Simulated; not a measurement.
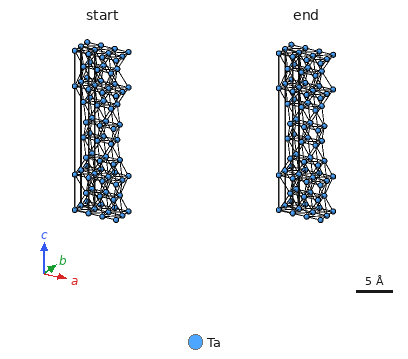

The structure of crystalline Ta (a generated structure, set up in R-3m) before (left) and after (right) a relaxation, at one scale.

A ball-and-stick model of the cell of the calculation, reduced to other axes, repeated 3 × 2 × 1 with one cell outlined, seen slightly off an axis. Lengths and directions refer to the drawn axes.

Case: stacking ABABCBCAC.

Theory: DFT r2SCAN, scalar-relativistic, plane waves, PAW.

The input:
```yaml
crystal:
  lattice:
    - [2.8870494022, 0.0, 0.0]
    - [-1.4435247011, 2.5002581243, 0.0]
    - [0.0, 0.0, 23.0432301842]
  atoms:
    - { symbol: Ta, position: [0.0, 0.0, 0.0] }
    - { symbol: Ta, position: [0.3333333333, 0.6666666667, 0.1111111111] }
    - { symbol: Ta, position: [0.0, 0.0, 0.2222222222] }
    - { symbol: Ta, position: [0.3333333333, 0.6666666667, 0.3333333333] }
    - { symbol: Ta, position: [0.6666666667, 0.3333333333, 0.4444444444] }
    - { symbol: Ta, position: [0.3333333333, 0.6666666667, 0.5555555556] }
    - { symbol: Ta, position: [0.6666666667, 0.3333333333, 0.6666666667] }
    - { symbol: Ta, position: [0.0, 0.0, 0.7777777778] }
    - { symbol: Ta, position: [0.6666666667, 0.3333333333, 0.8888888889] }
basis:
  ecutwfc: 500
kpoints:
  mp_grid: { grid: [18, 18, 3] }
hamiltonian:
  xc: r2scan
scf:
  occupations: { method: gaussian, width: 0.1 }
output:
  forces: true
  stress: true
  eigenvalues: true
  populations: true
relax:
  adjacent_minimum: "off"
  f_tol: 0.01
  max_steps: 45
  cell: { stress_tol: 0.05 }
```

Run as
```bash
dft run input.yaml --threads 1 --pin off --max-ram 2560MiB --backend cpu --events-out ev --progress --plain --runs-dir out
```

Question: What changed between the two?

Answer: The run was cut off at its time limit before it had confirmed the relaxation, so the last structure need not be the relaxed one. The energy falls by 1.9 meV per cell of the calculation in 1 geometry step. Largest force component: 0.00093 eV/Å at the start, 0.034 eV/Å at the end. Pressure: 0.54 GPa at the start and −0.59 GPa at the end. The atoms keep their places relative to the cell (all moves are under 0.005 Å). Cell: a = b 2.887 → 2.920 Å (+1.1 %), c 23.043 → 22.664 Å (−1.6 %). Volume +0.6 %. Among the contacts that change: Ta1–Ta1 2.887 → 2.920 Å, Ta1–Ta2 3.055 → 3.030 Å. The space group stays R-3m (No. 166). Cost: 11 min on 1 thread of AMD EPYC (Zen 3), on a shared host, peak memory 1.4 GiB.
